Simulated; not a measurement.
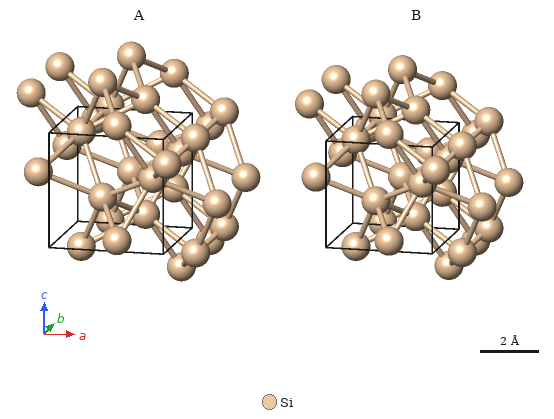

Two geometries of solid Si (a generated structure, set up in P4_132) (coarse preliminary run), drawn at one scale. One is the start of a relaxation, the other its converged end. The picture is a ball-and-stick view of the cell of the calculation, repeated 1 × 2 × 1 with one cell outlined, seen slightly off an axis.

The calculation used DFT PBE, scalar-relativistic, plane waves, PAW. Set-up: plane-wave cutoff 420 eV; k-point mesh 4 × 4 × 4; occupations gaussian; smearing width 0.1 eV; no spin polarisation; cell and atoms relaxed; force threshold 0.04 eV/Å; at most 70 steps.

**Which of the two is the end point?**

Structure A is the relaxed one. After 3 accepted moves (4 points after the start) the energy has fallen by 226 meV per atom. All forces vanish by symmetry, so only the cell relaxes. The pressure goes from 25.76 to −0.11 GPa. At 1 point the geometry stayed and the basis and grid were re-selected for the new cell (energy shift of 1.8 meV per atom at most each time). The atoms keep their places relative to the cell (all moves are under 0.005 Å). The drawn cell changes as follows: a = b = c 3.843 → 4.136 Å (+7.6 %); the volume changes by +24.7 %. Some distances before and after: Si–Si 2.353 → 2.533 Å. The space group stays P4_132 (No. 213).

Limits of the set-up: the k-point mesh may be coarse for a cell with partly filled bands.

Timing: the PBE cell relaxation behind this (4 atoms in its input) took 4.3 s of wall time on one thread of AMD EPYC 7R43 (Zen 3), with a peak memory of 0.36 GiB. Command: `dft run input.yaml --threads 1 --pin off --max-ram 2048MiB --backend cpu --events-out ev --progress --plain --runs-dir out`. The host was shared, so the time is rough. The program was a development build.
